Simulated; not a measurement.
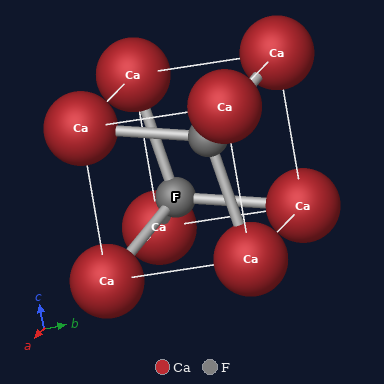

System: CaF₂, space group Fm-3m (No. 225) (cell built by us, not taken from a database). The picture shows the cell.

Structure:
```yaml
crystal:
  lattice:
    - [0.00000, 2.74679, 2.74679]
    - [2.74679, 0.00000, 2.74679]
    - [2.74679, 2.74679, 0.00000]
  atoms:
    - { symbol: Ca, position: [0.00000, 0.00000, 0.00000] }
    - { symbol: F, position: [0.25000, 0.25000, 0.25000] }
    - { symbol: F, position: [0.75000, 0.75000, 0.75000] }
```

Method: Born effective charges by linear response at the zone centre, in units of the proton charge, Cartesian axes of the given cell; DFT, r2SCAN, plane waves, PAW. Level: r2SCAN, no spin polarisation.

| setting | value |
| --- | --- |
| periodic directions | 3 |
| potentials | PAW |
| wave cutoff | 500 eV |
| k mesh | 6×6×6 |

Predict the mean Born effective charge of each atom. The cases: Ca; F 1; F 2.

The largest in size is that of Ca, 2.34 e, and the charges add up to 0.00 e. The charges are isotropic.

| atom | mean Born effective charge (e) |
| --- | --- |
| Ca | 2.339 |
| F 1 | −1.170 |
| F 2 | −1.170 |

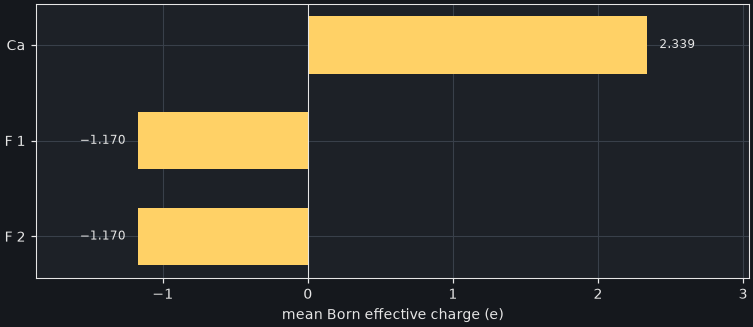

The run behind this (3 atoms in its input) took 5.4 s on 2 threads of AMD EPYC 7R13 (Zen 3), with a peak memory of 0.87 GiB. The command was `dft run input.yaml --threads 2 --pin off --max-ram 20275MiB --backend cpu --events-out ev --progress --plain --runs-dir out`. The host was shared, and the program was a development build.
